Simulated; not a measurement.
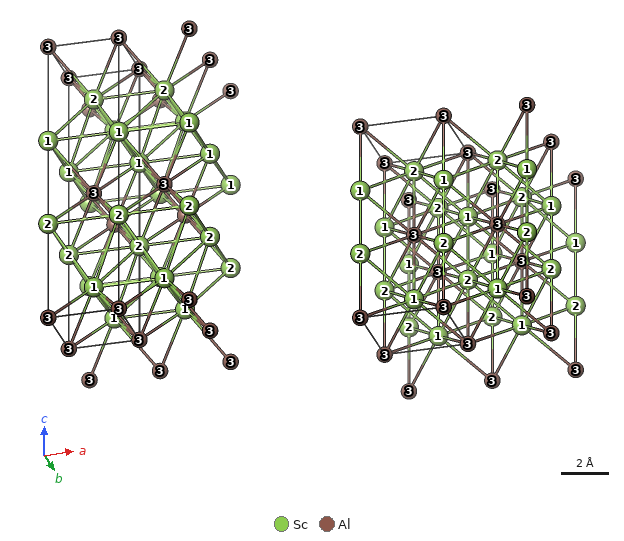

Two geometries of solid Sc2Al (built on the MoSi2 (C11b) type), drawn at one scale. One is the start of a relaxation, the other its converged end. A ball-and-stick model of the conventional cell (2 times the calculation's cell), repeated 2 × 2 × 1 with one cell outlined, seen from a free direction. Lengths and directions refer to the drawn axes.

Method: DFT r2SCAN, scalar-relativistic, plane waves, PAW. Set-up: plane-wave cutoff 500 eV; k-point mesh 18 × 18 × 18; occupations gaussian; smearing width 0.1 eV; no spin polarisation; cell and atoms relaxed; force threshold 0.01 eV/Å; at most 80 steps.

Q: Which one is relaxed?

A: The left one is the relaxed one. Case: MoSi2 (C11b) type (I4/mmm, No. 139). After 14 accepted moves (16 points after the start) the energy has fallen by 163 meV per atom. The largest force component goes from 0.24 to 0.0004 eV/Å. The pressure goes from 1.20 to 0.00 GPa. At 2 points the geometry stayed and the basis and grid were re-selected for the new cell (energy shift of 9.7 meV per atom at most each time). The largest moves relative to the cell, 0.15 Å, are those of Sc1 and Sc2. Sc2 goes along +c. Al stays in place. The drawn cell changes as follows: a = b 3.713 → 3.143 Å (−15.3 %), c 9.108 → 12.907 Å (+41.7 %); the volume changes by +1.5 %. Some distances before and after: Sc1–Al3 3.051 → 4.475 Å, Sc1–Sc2 3.006 → 3.957 Å, Sc1–Sc1 3.713 → 3.143 Å, Sc1–Sc2 (another image) 3.048 → 3.343 Å. Near contacts open, among them: Sc1–Sc2 (3.01 → 3.96 Å). The space group stays I4/mmm (No. 139). The run took 21 min on 1 thread of Arm Neoverse V1, on a shared host, peak memory 0.99 GiB.
